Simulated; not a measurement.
System: Tl (space group Pm-3m).

How it was computed, with an electronic-structure code: plane-wave DFT, scalar-relativistic PAW made under PBE with cores redone for the functional, no dispersion; the given relaxed cell is scaled uniformly, energy at zero smearing counts from the unscaled cell, pressure at the given Fermi-Dirac smearing is positive in compression. All runs: no spin polarisation.

wave cutoff 420 eV; smearing width 0.1 eV.

Settings that differ: RPBE: k mesh 11×11×11; LDA: k mesh 12×12×12; revPBE: k mesh 11×11×11; V(given) differs: RPBE 37.14 Å³/atom, LDA 29.34 Å³/atom, revPBE 36.27 Å³/atom.

Describe the result: the energy change per atom against V/V(given), with one curve for each functional. The cases: RPBE; LDA; revPBE.

The fitted equilibrium volumes, smallest first, are LDA 29.41, revPBE 36.25, RPBE 37.08 Å³/atom. The fitted bulk moduli, smallest first, are RPBE 16.5, revPBE 18.0, LDA 36.6 GPa.

RPBE:
```tsv
V/V(given)	energy change per atom (meV)
0.88	35.01
0.92	13.97
0.96	3.06
1.00	0.00
1.04	3.02
1.08	10.77
1.12	22.15
```

LDA:
```tsv
V/V(given)	energy change per atom (meV)
0.88	65.79
0.92	27.22
0.96	6.46
1.00	0.00
1.04	4.31
1.08	17.08
1.12	36.47
```

revPBE:
```tsv
V/V(given)	energy change per atom (meV)
0.88	38.14
0.92	15.36
0.96	3.48
1.00	0.00
1.04	3.04
1.08	11.15
1.12	23.17
```

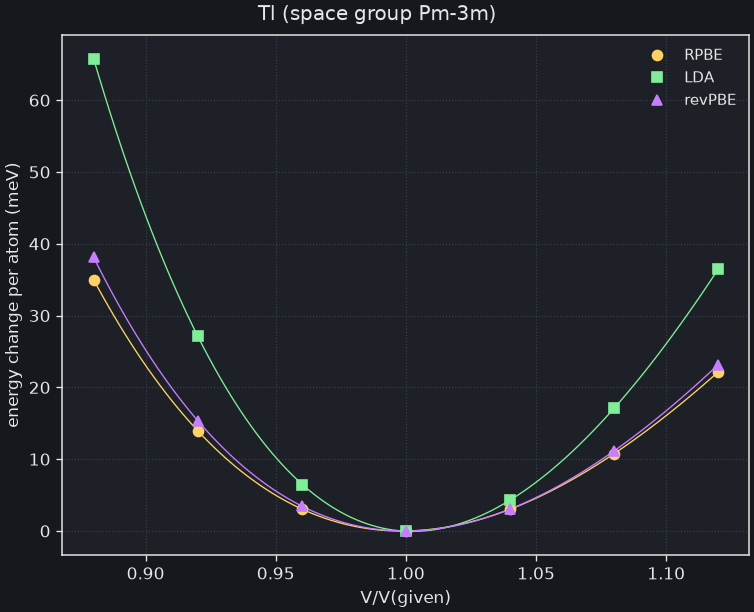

Timing: 21 timed runs behind this needed 0.65 to 1.7 s of wall time each (median 1.1 s), on 2 threads of Arm Neoverse N1 (where recorded). Of these: RPBE equation of state (7 runs), 0.65 to 0.87 s each; revPBE equation of state (7 runs), 1.1 to 1.7 s each. This isn't a like-for-like benchmark. Some hosts were shared, and the program was a development build.
